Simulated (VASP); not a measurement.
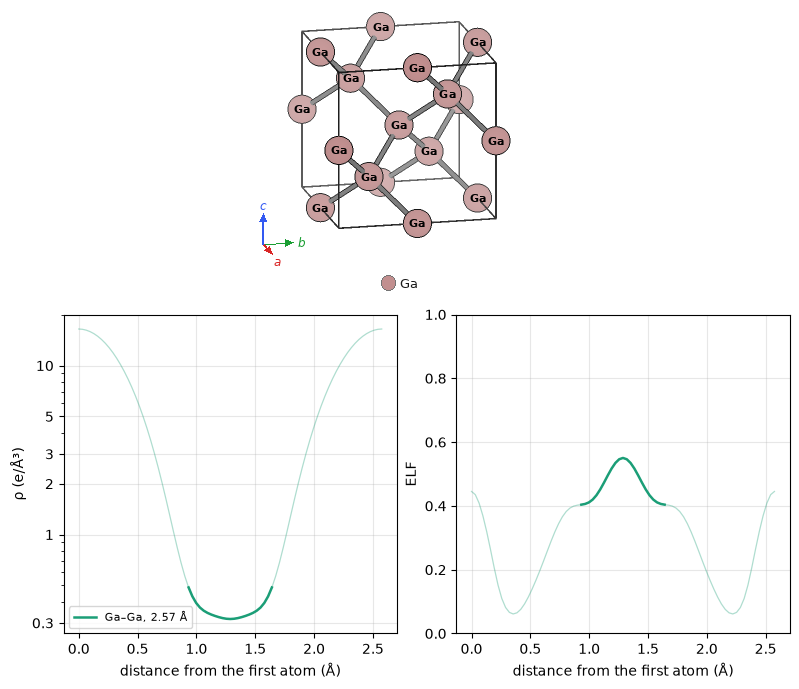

Figure. Ga. Valence charge density (pseudo) and ELF along straight lines between neighbouring atoms. Thin, pale parts lie inside the atomic spheres. The structure is drawn too.

Space group Fd-3m; a generated structure, not necessarily the stable one; a base cell at its own volume.

Theory: VASP, Kohn-Sham DFT of a periodic cell, revPBE, VASP PAW PBE potentials, recommended.

Core electrons are frozen (PAW), and the valence fields are smoothed inside the atomic spheres.

> What can be read from the curves?

Ga–Ga (2.57 Å): ρ at the midpoint is about 0.32 e/Å³; the ELF reaches about 0.55 near the midpoint.

The revPBE single point behind this (2 atoms in its input) took 40 s (wall time) on one MPI rank of Intel Xeon Platinum 8259CL (Skylake/Cascade Lake). The host was shared, so the time is rough.
